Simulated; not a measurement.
Al (C2/c, No. 15): coordinates from a relaxation with DFT, PBEsol, plane waves (420 eV) with PAW, scalar-relativistic; the starting structure was generated, so it need not be a known form of this composition.

```
Al
1.0
     2.78331    0.00000    0.00000
     0.00000    8.71259    0.00000
    -0.02917    0.00000    2.85894
Al
4
Cartesian
  -0.0219 3.1771 2.1442
  1.3844 1.1792 0.7147
  1.3698 7.5334 2.1442
  -0.0073 5.5355 0.7147
```

What will a projected-potential map along [100] show? Computed as the sum of neutral-atom potentials (tabulated electron scattering factors, B = 0.8 Å²) projected along the beam and smoothed by 0.25 Å; brighter is more positive.

The columns repeat on a rectangular net of 2.86 × 4.36 Å (plane group p2mg). All columns are alike (Al). The shortest distance between visible columns is 2.46 Å in projection. Along the beam the structure repeats every 2.78 Å (by the cell; the image doesn't show it).

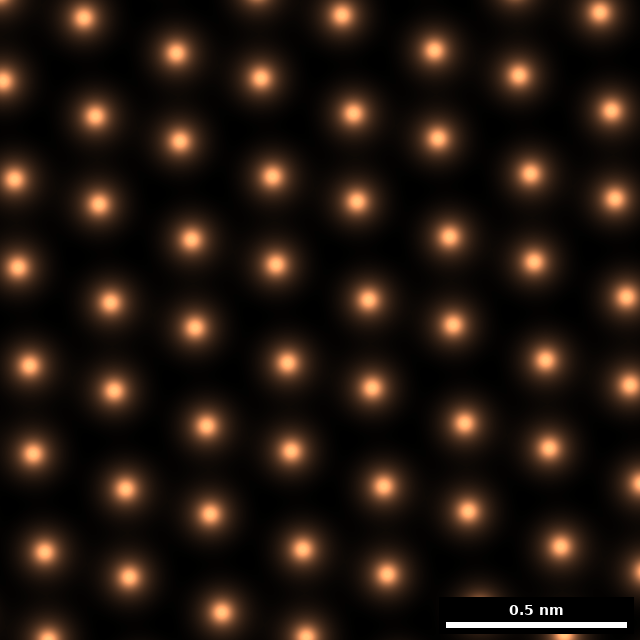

The simulated image.

What mean inner potential do neutral atoms give for this crystal?

About 16 V (the sum of the forward scattering factors over the cell volume; bonding usually lowers the true value).

Run time: the PBEsol relaxation behind this (2 atoms in its input) took 51 s on 2 threads of Arm Neoverse V1. The host was shared with other jobs. The program was a development build.
